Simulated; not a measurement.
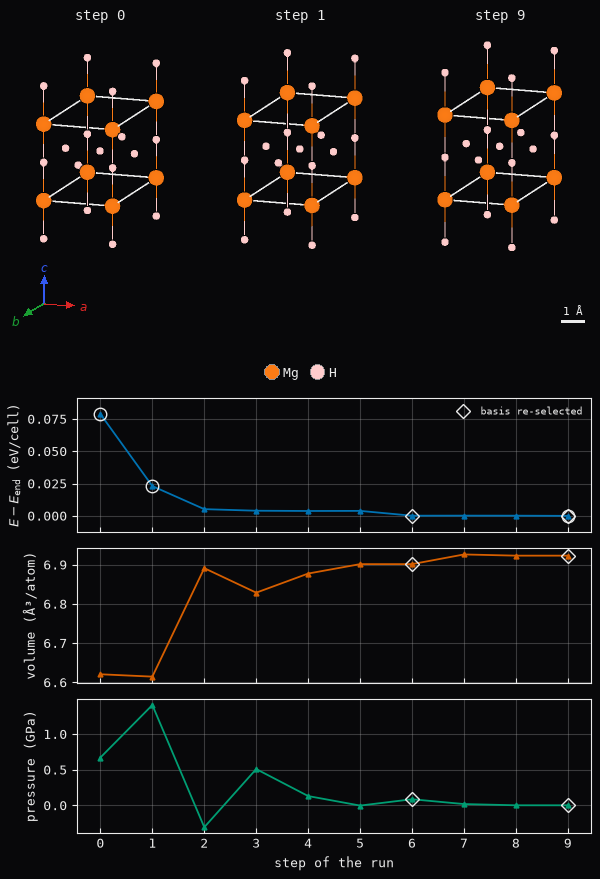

Frames of a relaxation of solid MgH₄ (a generated structure, set up in P6/mmm), marked on the history of the run. A ball-and-stick model of the cell of the calculation, seen from a free direction.

The calculation used an electronic-structure code, DFT PBE, scalar-relativistic, plane waves, PAW.

The input:
```yaml
crystal:
  lattice:
    - [3.0986661146, 0.0, 0.0]
    - [-1.5493330573, 2.6835235731, 0.0]
    - [0.0, 0.0, 3.9810654656]
  atoms:
    - { symbol: Mg, position: [0.0, 0.0, 0.0] }
    - { symbol: H, position: [0.5, 0.0, 0.5] }
    - { symbol: H, position: [0.0, 0.5, 0.5] }
    - { symbol: H, position: [0.5, 0.5, 0.5] }
    - { symbol: H, position: [0.0, 0.0, 0.5] }
basis:
  ecutwfc: 420
kpoints:
  mp_grid: { grid: [15, 15, 10] }
hamiltonian:
  xc: pbe
scf:
  occupations: { method: gaussian, width: 0.1 }
output:
  forces: true
  stress: true
  eigenvalues: true
relax:
  adjacent_minimum: "off"
  f_tol: 0.01
  max_steps: 80
  cell: { stress_tol: 0.05 }
```

Run as
```bash
dft run input.yaml --threads 1 --pin off --max-ram 2048MiB --backend cpu --events-out ev --progress --plain --runs-dir out
```

Q: Describe the path.

A: No atom moves by more than 0.005 Å relative to the cell. The drawn cell changes as follows: a = b 3.099 → 3.009 Å (−2.9 %), c 3.981 → 4.414 Å (+10.9 %); the volume changes by +4.6 %. Among the contacts that change: Mg1–H5 1.991 → 2.207 Å. The space group stays P6/mmm (No. 191). Over 7 accepted moves (9 points after the start) the energy falls by 78.8 meV per cell of the calculation. All forces vanish by symmetry, so only the cell relaxes. Pressure: 0.67 GPa at the start and 0.00 GPa at the end. At 2 points the geometry stayed and the basis and grid were re-selected for the new cell (energy shift of 3.7 meV per cell of the calculation at most each time). Energy changes below include the shifts from bases selected anew. From step 0 to 1: energy −55.8 meV per cell of the calculation. From step 1 to 9: volume +4.7 %, energy −23.1 meV per cell of the calculation.

Timing: the PBE cell relaxation behind this (5 atoms in its input) took 24 s of wall time on one thread of AMD EPYC 7R13 (Zen 3), with a peak memory of 0.38 GiB. The host was shared, and the program was a development build.
